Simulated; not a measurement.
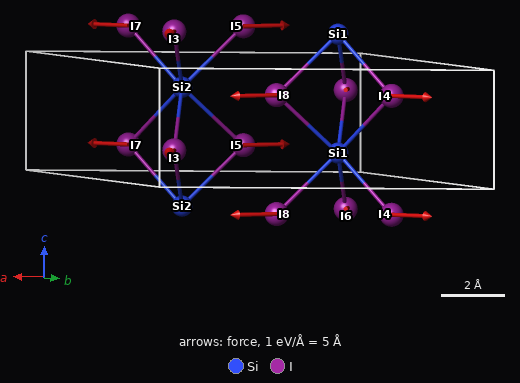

Starting geometry of solid SiI$_{3}$ (built on the Ni3Sn (D0_19)_194 type) with the computed forces as red arrows. Style: ball-and-stick. Shown: the cell of the calculation, from a free direction.

Case: Ni3Sn (D0_19) type (P6_3/mmc, No. 194).

Method: DFT PBE, scalar-relativistic, plane waves, PAW. Set-up: plane-wave cutoff 420 eV; k-point mesh 6 × 6 × 10; occupations gaussian; smearing width 0.1 eV; no spin polarisation; cell and atoms relaxed; force threshold 0.01 eV/Å; at most 80 steps.

### What follows when this structure is relaxed?

It isn't relaxed: the largest force vector, on I atoms, is 0.32 eV/Å. Measured relative to the changing cell, the final displacements run against the starting forces (cosine between the two patterns −1.00). After 6 accepted moves (7 points after the start) the energy has fallen by 0.225 eV per cell of the calculation. Largest force component: 0.32 eV/Å at the start, 0.00091 eV/Å at the end. The pressure goes from 0.04 to 0.02 GPa. At 1 point the geometry stayed and the basis and grid were re-selected for the new cell (energy shift of 5.5 meV per cell of the calculation at most each time). The largest moves relative to the cell, 0.12 Å, are those of I3, I4, I5, I6, I7 and I8. I3 goes along [−1 −2 0]. Si stays in place. The drawn cell changes as follows: a = b 10.693 → 11.603 Å (+8.5 %), c 3.782 → 3.630 Å (−4.0 %); the volume changes by +13.0 %. Among the contacts that change: Si1–I4 2.842 → 2.837 Å. Bond angles that change, for instance: I4–Si1–I4 83.4° → 79.5°, Si1–I4–Si1 83.4° → 79.5°, I4–Si1–I6 80.6° → 83.5°. The space group stays P6_3/mmc (No. 194).

Cost: the PBE cell relaxation behind this (8 atoms in its input) took 19 min on one thread of Arm Neoverse N1, with a peak memory of 1.1 GiB. Launch command: `dft run input.yaml --threads 1 --pin off --max-ram 2560MiB --backend cpu --events-out ev --progress --plain --runs-dir out`. The host was shared with other jobs. The program was a development build.
